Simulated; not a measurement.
**Single-point calculation of Si₉₆C₉₅ (part 2 of 2)**

The same run, continued: Si₉₆C₉₅ (defect cell, 191 atoms in the cell); DFT, r2SCAN, PAW, plane waves; cutoff 500 eV, 1×1×1 k-mesh, Fermi–Dirac smearing of 0.01 eV.

Output, continued
```
  atom  46  Si    -0.00031162     0.00122449    -0.00313327
  atom  47  Si     0.00000350    -0.00420146    -0.00416762
  atom  48  Si     0.00041623     0.00513408    -0.00566293
  atom  49  Si    -0.00051000    -0.00275164    -0.00499283
  atom  50  Si     0.00024859     0.00538529    -0.00501915
  atom  51  Si    -0.00179971    -0.01268107     0.00067833
  atom  52  Si    -0.00339107     0.00032229    -0.00611696
  atom  53  Si     0.00051748     0.00617559    -0.00055828
  atom  54  Si    -0.00142136    -0.00290035    -0.01115614
  atom  55  Si     0.00011886    -0.00834119     0.00209799
  atom  56  Si    -0.00031066    -0.05052808     0.01281879
  atom  57  Si    -0.01752097     0.02882227    -0.01109638
  atom  58  Si     0.01786995    -0.01208542    -0.01684311
  atom  59  Si     0.00455366    -0.00592847    -0.00384722
  atom  60  Si    -0.00118242    -0.00605743    -0.00406611
  atom  61  Si     0.00010344    -0.00232141    -0.00507216
  atom  62  Si     0.00526556     0.00116676    -0.00716635
  atom  63  Si     0.01722629     0.02980143    -0.01430473
  atom  64  Si     0.00189486    -0.01227529     0.01007569
  atom  65  Si     0.00670809    -0.00361724    -0.00440599
  atom  66  Si     0.00092198    -0.00731189    -0.00165156
  atom  67  Si    -0.00021361     0.00705322    -0.00040314
  atom  68  Si    -0.02322819    -0.01490319    -0.01469398
  atom  69  Si    -0.00228913    -0.00493271    -0.00323883
  atom  70  Si    -0.00213492    -0.00361359    -0.00423162
  atom  71  Si    -0.00379980    -0.00820985    -0.00328249
  atom  72  Si    -0.00002469    -0.00682008    -0.00179659
  atom  73  Si    -0.00072023    -0.00233968     0.00313611
  atom  74  Si    -0.00220848    -0.00521579     0.00438923
  atom  75  Si    -0.00250649    -0.00006451     0.00333786
  atom  76  Si     0.00116339    -0.00049163     0.00475186
  atom  77  Si    -0.00003535    -0.00892075     0.00277631
  atom  78  Si    -0.01528401    -0.01706471     0.00567878
  atom  79  Si    -0.00354595     0.00668998     0.00743490
  atom  80  Si     0.00693555    -0.00160820     0.00160964
  atom  81  Si    -0.00008193    -0.00058924     0.00457913
  atom  82  Si     0.00597560    -0.00652821     0.00462838
  atom  83  Si     0.01487916    -0.01508372     0.00637076
  atom  84  Si    -0.00491846    -0.00620899     0.02763117
  atom  85  Si     0.00436457     0.00851022    -0.01829880
  atom  86  Si     0.00574308    -0.00155463     0.00893527
  atom  87  Si    -0.00012564    -0.00269129     0.00584642
  atom  88  Si    -0.00014079    -0.00288166     0.00351900
  atom  89  Si     0.00949164     0.00287902     0.00699488
  atom  90  Si    -0.00617349     0.00538479    -0.02328628
  atom  91  Si     0.00006309    -0.01045203     0.00770875
  atom  92  Si    -0.00251326    -0.00643397     0.00444679
  atom  93  Si     0.00022078    -0.00288022     0.00001988
  atom  94  Si    -0.00218512    -0.00561977     0.00868482
  atom  95  Si     0.00098944    -0.00672615     0.00430323
  atom  96  Si    -0.00154016    -0.00348767     0.00404950
  atom  97  C     -0.00145714    -0.00156285    -0.00406617
  atom  98  C      0.00058208     0.00967896    -0.00299867
  atom  99  C      0.00001770    -0.00356566    -0.00499450
  atom 100  C     -0.00098260    -0.00158236    -0.00435578
  atom 101  C     -0.00009025     0.00573602    -0.00139395
  atom 102  C     -0.00303914     0.01982489     0.00655102
  atom 103  C      0.00487371    -0.01188775    -0.00121085
  atom 104  C     -0.01018192     0.00901319    -0.00860190
  atom 105  C     -0.00050431     0.00136921    -0.00685124
  atom 106  C     -0.00051561     0.00546492    -0.00194223
  atom 107  C      0.00063288     0.02158365     0.00472812
  atom 108  C      0.00218176     0.02488991    -0.00428708
  atom 109  C     -0.05233885    -0.01093416     0.00361033
  atom 110  C     -0.00756454     0.00266818    -0.01268993
  atom 111  C      0.00042962     0.00352453    -0.00695779
  atom 112  C     -0.00452208    -0.00261598    -0.00555644
  atom 113  C     -0.00383104    -0.01676053    -0.00298643
  atom 114  C      0.05061198    -0.01308644     0.00766722
  atom 115  C     -0.00085325    -0.00397391    -0.01116988
  atom 116  C      0.00032272     0.00440755    -0.00422019
  atom 117  C      0.00227008     0.01080647    -0.01248682
  atom 118  C      0.00746035     0.00354183    -0.01451430
  atom 119  C     -0.00255913     0.00563301    -0.00303284
  atom 120  C      0.00225542     0.00202199    -0.00471995
  atom 121  C      0.00182108     0.00407200    -0.00187137
  atom 122  C      0.00138679     0.00552526    -0.00214458
  atom 123  C      0.00310132     0.00161477    -0.00164790
  atom 124  C      0.00014311    -0.00656379    -0.00473616
  atom 125  C     -0.00007490     0.00322606    -0.00411990
  atom 126  C      0.00752030     0.00892319    -0.00986977
  atom 127  C      0.00462200    -0.00310927    -0.00619295
  atom 128  C      0.00189719    -0.00110087    -0.00235134
  atom 129  C     -0.00105097     0.00336791    -0.00390529
  atom 130  C      0.00089451     0.00314462    -0.00461515
  atom 131  C     -0.00780765     0.00653400    -0.00846790
  atom 132  C     -0.00054363     0.01292284     0.07717371
  atom 133  C      0.00496738    -0.00625923    -0.00550150
  atom 134  C     -0.00653249     0.00588295    -0.00036425
  atom 135  C      0.00001691     0.00433568    -0.00264290
  atom 136  C     -0.00140268     0.00015912     0.00090569
  atom 137  C     -0.00495371    -0.00439248    -0.00576260
  atom 138  C      0.00078355    -0.00411196    -0.00541737
  atom 139  C     -0.00105024     0.01425143     0.00542473
  atom 140  C     -0.00077663     0.00401916    -0.00195386
  atom 141  C      0.00113978    -0.00082596    -0.00194694
  atom 142  C      0.00603141     0.00700510     0.00090385
  atom 143  C      0.00304472     0.00292841    -0.00147193
  atom 144  C      0.00120705     0.00584059    -0.00129631
  atom 145  C     -0.00235545    -0.00174237     0.00002946
  atom 146  C      0.00645193    -0.00292063     0.01395507
  atom 147  C     -0.00990209    -0.00814973    -0.00148144
  atom 148  C     -0.00199743    -0.03356415    -0.01840729
  atom 149  C     -0.00044656    -0.00185482     0.00536452
  atom 150  C      0.00736589    -0.00939378    -0.00900119
  atom 151  C     -0.07738475    -0.06726180    -0.03081052
  atom 152  C      0.00159087    -0.00042614     0.00353254
  atom 153  C     -0.00160280     0.00642474     0.00190712
  atom 154  C     -0.00903399    -0.00266497     0.00660172
  atom 155  C     -0.00433735    -0.00289305    -0.00754937
  atom 156  C      0.00181277    -0.00039777     0.01002875
  atom 157  C     -0.00317063    -0.00158328     0.00393965
  atom 158  C      0.00163354     0.00126752     0.00171449
  atom 159  C      0.00586834    -0.00997819    -0.00162162
  atom 160  C      0.07394053    -0.06026285    -0.03045471
  atom 161  C      0.00073451    -0.00323552     0.00960630
  atom 162  C      0.00020841    -0.01455148     0.01345732
  atom 163  C     -0.00129378    -0.00381271     0.00457017
  atom 164  C     -0.00090526    -0.00005576     0.00661105
  atom 165  C      0.00538692    -0.00164106     0.00601610
  atom 166  C     -0.00164561    -0.00395891     0.00414240
  atom 167  C     -0.00493989     0.00212926     0.00666684
  atom 168  C      0.00118850     0.00100229     0.00263928
  atom 169  C      0.00250319    -0.00095446     0.00348889
  atom 170  C      0.00216401     0.01213068     0.00085210
  atom 171  C      0.00399476    -0.00369687    -0.00196988
  atom 172  C      0.00177241    -0.00416838     0.00374850
  atom 173  C     -0.00350190     0.00645288     0.00770173
  atom 174  C     -0.00381722     0.01241813    -0.00213073
  atom 175  C      0.00111889     0.02864601     0.02873832
  atom 176  C      0.00754849    -0.01592160     0.00899947
  atom 177  C     -0.00634301     0.00371467    -0.00143335
  atom 178  C     -0.00160708     0.00412859     0.00146739
  atom 179  C      0.00162085     0.00367452     0.00110518
  atom 180  C     -0.00053488     0.00155030     0.00457648
  atom 181  C     -0.00453062    -0.00110320    -0.00042920
  atom 182  C     -0.00752815    -0.00933127     0.00757359
  atom 183  C     -0.00019665    -0.00410419    -0.00336953
  atom 184  C     -0.00133750     0.00469417     0.00393730
  atom 185  C      0.00169681     0.00447094     0.00202920
  atom 186  C     -0.00492569    -0.00299264     0.00492362
  atom 187  C      0.00398421     0.00751690    -0.00341627
  atom 188  C     -0.00044500     0.00773027     0.00245017
  atom 189  C      0.00155320     0.00788161     0.00368567
  atom 190  C      0.00326779     0.00397581     0.00177716
  atom 191  C     -0.00100617     0.00524632     0.00221958
  max |Σ_I F_I| component: 3.05e-4 eV/Å
--- Band table (eV) ---
  k-point 0: bands = ["-6.6857", "-6.4345", "-6.2686", "-6.0665", "-6.0236", "-5.9450", "-5.8090", "-5.6556", "-5.5415", "-5.4591", ... 363 levels left out ..., "8.7942", "8.8430", "8.8877", "8.9349", "8.9828", "9.0214", "9.1111", "9.2548", "10.5103", "11.9126", "12.0243", "12.3773", "12.4617", "12.5132", "12.6024", "12.6954", "12.8010", "12.8744", "13.0098", "13.0561", "13.1130", "13.1225", "13.2400", "13.2715", "13.3023", "13.3307", "13.3744", "13.3892", "13.4347",
      "13.4793", "13.5193", "13.5461", "13.5736", "13.6161", "13.6457", "13.6997", "13.7216", "13.7726", "13.8281", "13.8730", "13.8896", "14.0611", "14.1365", "14.2670", "14.3019", "14.3376", "14.3778", "14.3895", "14.4703", "14.5016", "14.5428", "14.5794", "14.6121", "14.6761", "14.6913", "14.7086", "14.7352", "14.7536", "14.7836", "14.8035", "14.8193", "14.8406", "14.8628", "14.8969", "14.9337", "14.9553", "14.9724", "15.0089", "15.0188",
      "15.0571", "15.0950", "15.1496", "15.2093", "15.2706", "15.3115", "15.3415", "15.3794", "15.3976", "15.4129", "15.4343", "15.4790", "15.5042", "15.5160", "15.5490", "15.5821", "15.6136", "15.6458", "15.6625", "15.6927", "15.7067", "15.7191", "15.7375", "15.7454", "15.7660", "15.7822", "15.8472", "15.9643", "16.0013", "16.0280", "16.0428", "16.0688", "16.0842", "16.0907", "16.0980", "16.1186", "16.1357", "16.1520", "16.1742", "16.2164",
      "16.2289", "16.2407", "16.2637", "16.2721", "16.3008", "16.3108", "16.3380", "16.3833", "16.4046", "16.4302", "16.4481", "16.4843", "16.4908", "16.5150", "16.5382", "16.5635", "16.5915", "16.6710", "16.6867", "16.7202", "16.7483", "16.8031", "16.8115", "16.8434", "16.8520", "16.8825", "16.8962", "16.9126", "16.9307", "16.9445", "16.9651", "16.9824", "17.0122", "17.0243", "17.0396", "17.0640", "17.0747", "17.0920", "17.1042", "17.1189",
      "17.1251", "17.1435", "17.1557", "17.1756", "17.1816", "17.1888", "17.2348", "17.2563", "17.2983", "17.3455", "17.3861", "17.4051", "17.4415", "17.4572", "17.4897", "17.4974", "17.5202", "17.5400", "17.5490", "17.5648", "17.5829", "17.6056", "17.6151", "17.6509", "17.6633", "17.6916", "17.7110", "17.7252", "17.7608", "17.7793", "17.8001", "17.8082", "17.8274", "17.8372", "17.8471", "17.8649", "17.8730", "17.8907", "17.9165", "17.9247",
      "17.9382", "17.9568", "17.9619", "17.9886", "18.0162", "18.0243", "18.0418", "18.0736", "18.0821", "18.0968", "18.1013"]
--- Löwdin populations: 191 sites ---
  site symbol       q [e]
     0     Si      2.8804
     1     Si      2.8794
     2     Si      2.8816
     3     Si      2.8853
     4     Si      2.8782
     5     Si      2.8791
     6     Si      2.8852
     7     Si      2.8947
     8     Si      2.8800
     9     Si      2.8797
    10     Si      2.8794
    11     Si      3.1827
    12     Si      3.2116
    13     Si      2.8757
    14     Si      2.8801
    15     Si      2.8818
    16     Si      2.8850
    17     Si      3.2142
    18     Si      2.8726
    19     Si      2.8770
    20     Si      2.8956
    21     Si      2.8758
    22     Si      2.8770
    23     Si      2.8800
    24     Si      2.8962
    25     Si      2.8937
    26     Si      2.8971
    27     Si      2.9002
    28     Si      2.8926
    29     Si      2.8888
    30     Si      2.9054
    31     Si      2.8963
    32     Si      2.8965
    33     Si      2.8937
    34     Si      2.8888
    35     Si      3.2515
    36     Si      2.8916
    37     Si      2.8965
    38     Si      2.8955
    39     Si      2.8970
    40     Si      2.9051
    41     Si      2.8916
    42     Si      2.8931
    43     Si      2.8945
    44     Si      2.8962
    45     Si      2.8964
    46     Si      2.8945
    47     Si      2.8954
    48     Si      2.8960
    49     Si      2.8960
    50     Si      2.8951
    51     Si      2.8952
    52     Si      2.8951
    53     Si      2.8965
    54     Si      2.8951
    55     Si      2.9083
    56     Si      2.8974
    57     Si      2.8907
    58     Si      2.8955
    59     Si      2.8958
    60     Si      2.8960
    61     Si      2.8952
    62     Si      2.8974
    63     Si      2.8851
    64     Si      2.8954
    65     Si      2.8955
    66     Si      2.8950
    67     Si      2.8908
    68     Si      2.8954
    69     Si      2.8950
    70     Si      2.8956
    71     Si      2.8955
    72     Si      2.8803
    73     Si      2.8792
    74     Si      2.8800
    75     Si      2.8801
    76     Si      2.8791
    77     Si      2.8798
    78     Si      2.8804
    79     Si      2.8827
    80     Si      2.8816
    81     Si      2.8792
    82     Si      2.8798
    83     Si      2.8740
    84     Si      2.8855
    85     Si      2.8809
    86     Si      2.8804
    87     Si      2.8800
    88     Si      2.8805
    89     Si      2.8858
    90     Si      2.8762
    91     Si      2.8795
    92     Si      2.8827
    93     Si      2.8809
    94     Si      2.8796
    95     Si      2.8803
    96      C      5.0229
    97      C      5.0247
    98      C      5.0236
    99      C      5.0233
   100      C      5.0239
   101      C      5.0253
   102      C      5.0245
   103      C      5.0210
   104      C      5.0224
   105      C      5.0247
   106      C      5.0253
   107      C      5.0251
   108      C      4.9861
   109      C      5.0206
   110      C      5.0225
   111      C      5.0237
   112      C      5.0245
   113      C      4.9859
   114      C      5.0254
   115      C      5.0232
   116      C      5.0210
   117      C      5.0206
   118      C      5.0232
   119      C      5.0225
   120      C      5.0231
   121      C      5.0230
   122      C      5.0227
   123      C      5.0235
   124      C      5.0240
   125      C      5.0226
   126      C      5.0238
   127      C      5.0216
   128      C      5.0226
   129      C      5.0230
   130      C      5.0226
   131      C      4.9762
   132      C      5.0193
   133      C      5.0245
   134      C      5.0235
   135      C      5.0227
   136      C      5.0238
   137      C      5.0192
   138      C      5.0243
   139      C      5.0241
   140      C      5.0213
   141      C      5.0245
   142      C      5.0241
   143      C      5.0236
   144      C      5.0332
   145      C      5.0352
   146      C      5.0324
   147      C      5.0173
   148      C      5.0378
   149      C      5.0219
   150      C      4.9854
   151      C      5.0334
   152      C      5.0343
   153      C      5.0350
   154      C      5.0216
   155      C      5.0246
   156      C      5.0357
   157      C      5.0352
   158      C      5.0324
   159      C      4.9852
   160      C      5.0249
   161      C      5.0394
   162      C      5.0367
   163      C      5.0337
   164      C      5.0359
   165      C      5.0367
   166      C      5.0353
   167      C      5.0351
   168      C      5.0352
   169      C      5.0355
   170      C      5.0352
   171      C      5.0348
   172      C      5.0318
   173      C      5.0355
   174      C      5.0318
   175      C      5.0334
   176      C      5.0306
   177      C      5.0350
   178      C      5.0349
   179      C      5.0351
   180      C      5.0352
   181      C      5.0335
   182      C      5.0386
   183      C      5.0359
   184      C      5.0354
   185      C      5.0348
   186      C      5.0306
   187      C      5.0360
   188      C      5.0353
   189      C      5.0349
   190      C      5.0355
  spilling = 0.010419 (of n_electrons = 764.000000)
```

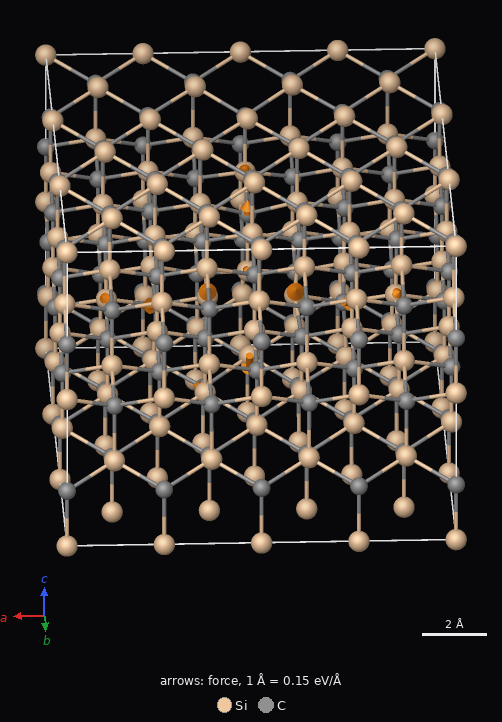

Figure 1. Forces on the atoms as orange arrows (ball-and-stick view of the cell of the calculation, seen at an oblique angle); the smallest are left out. The largest act on Si12 (0.20 eV/Å); Si13, Si18 (0.19 eV/Å); Si36 (0.17 eV/Å); C151 (0.11 eV/Å), among others. Atoms are counted from 1 in the order of the input and aren't labelled in the picture. 

Results in brief

| quantity | value |
| --- | --- |
| outcome | converged |
| electrons treated | 764 |
| free energy | −85311.3415 eV |
| Fermi energy | 11.211 eV |
| largest force (length of the vector) | 0.199 eV/Å |
| wall time | 10 s (CPU time 40 s) |
| peak memory | 5.1 GiB |

Notes

The k-point mesh may be coarse for a cell of this size, so the results may not be converged.

Hardware: one NVIDIA GB300 GPU, with 32 threads of Arm Neoverse V2. The host was shared with other jobs. The program was a development build.
